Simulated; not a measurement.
HoAs (space group F-43m, No. 216): the input geometry of an electronic-structure calculation (not necessarily at equilibrium); the starting structure was generated, so it need not be a known form of this composition.

```
CELL_PARAMETERS angstrom
6.38544 0.00000 0.00000
0.00000 6.38544 0.00000
0.00000 0.00000 6.38544
ATOMIC_POSITIONS crystal
Ho 0.00000 0.00000 0.00000
As 0.25000 0.25000 0.75000
Ho 0.00000 0.50000 0.50000
As 0.25000 0.75000 0.25000
Ho 0.50000 0.00000 0.50000
As 0.75000 0.25000 0.25000
Ho 0.50000 0.50000 0.00000
As 0.75000 0.75000 0.75000
```

Bonds are taken as As–Ho below 3.1 Å. Atoms with one bond or none are removed and atoms with two bonds are replaced by edges, until no such atom is left.

What net does this leave?

The result is a uninodal 4-connected, three-periodic net: Ho and As are 4-connected nodes. It is the dia net, known from diamond, zinc blende and cristobalite. It is a single net, without interpenetration.

```json
{"node": "Ho and As", "links": "4", "point symbol": "6^6", "coordination sequence": "4 12 24 42 64 92 124 162 204 252"}
```

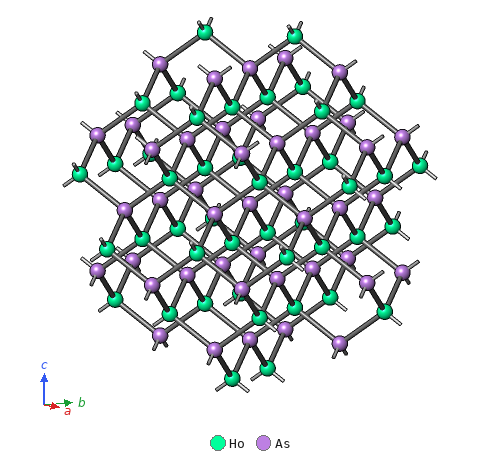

Nodes are coloured by element. Edges to nodes outside the piece are drawn as stubs.

The run behind this (2 atoms in its input, 2 SCF iterations) took 21 s of wall time on 4 threads of Arm Neoverse N1, with a peak memory of 0.62 GiB. Command: `dft run input.yaml --threads 4 --pin off --max-ram 4096MiB --backend cpu --events-out ev --progress --plain --runs-dir out`. The host was shared with other jobs. The program was a development build.
